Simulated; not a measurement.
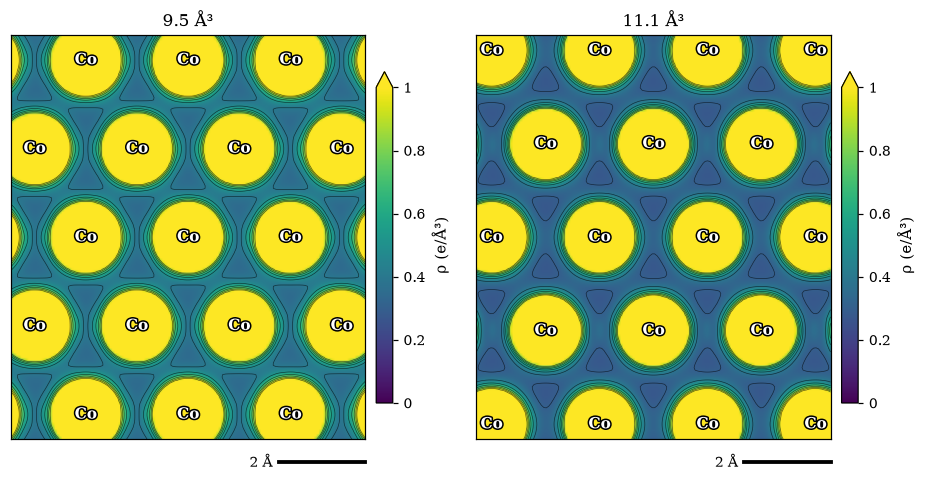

Co. The valence pseudo-density of cells scaled evenly to different volumes (given per atom above each panel), on the (011̄) plane of each (indices in the axes of the cell below), at one length scale and on one colour scale.

A generated structure, not necessarily the stable one; spin-polarised.

These are results of DFT, PBE, plane waves (420 eV) with PAW, scalar-relativistic, not measurements.

The largest cell:

```
Co
1.0
     2.50657    0.00000    0.00000
     0.00000    2.50657    0.00000
     0.00000    0.00000    3.54303
Co
2
Direct
  0.00000 0.00000 0.00000
  0.50000 0.50000 0.50000
```

| volume (Å³/atom) | Co–Co contact in the plane (Å) | ρ at its midpoint (e/Å³) | pressure (GPa) | largest moment (μB) | 
| --- | --- | --- | --- | --- |
| 9.48 | 2.376 | 0.417 | 41.4 | 1.59 | 
| 9.89 | 2.409 | ? | ? | ? | 
| 11.13 | 2.506 | 0.328 | −3.7 | 1.75 | 

### What values belong in the row with question marks?

Over the known rows ln ρ falls by 1.85 per Å of Co–Co distance (the line through the two), which gives 0.392 e/Å³ at 2.409 Å; the calculation gives 0.391 e/Å³. For the pressure, a straight line in volume between the neighbouring rows gives 30.2 GPa; the calculation gives 26.0, lower because pressure rises ever faster on compression. For the largest moment, a straight line in volume between the neighbouring rows gives 1.63 μB; the calculation gives 1.63.

Time and hardware: 3 timed runs behind this (PBE equation of state; inputs of 2 atoms) needed 26 to 33 s of wall time each, on one thread of Intel Xeon Platinum 8259CL (Skylake/Cascade Lake). Launch command: `dft run input.yaml --threads 1 --pin off --max-ram 3584MiB --backend cpu --events-out ev --progress --plain --runs-dir out`. The hosts were shared, and the program was a development build.
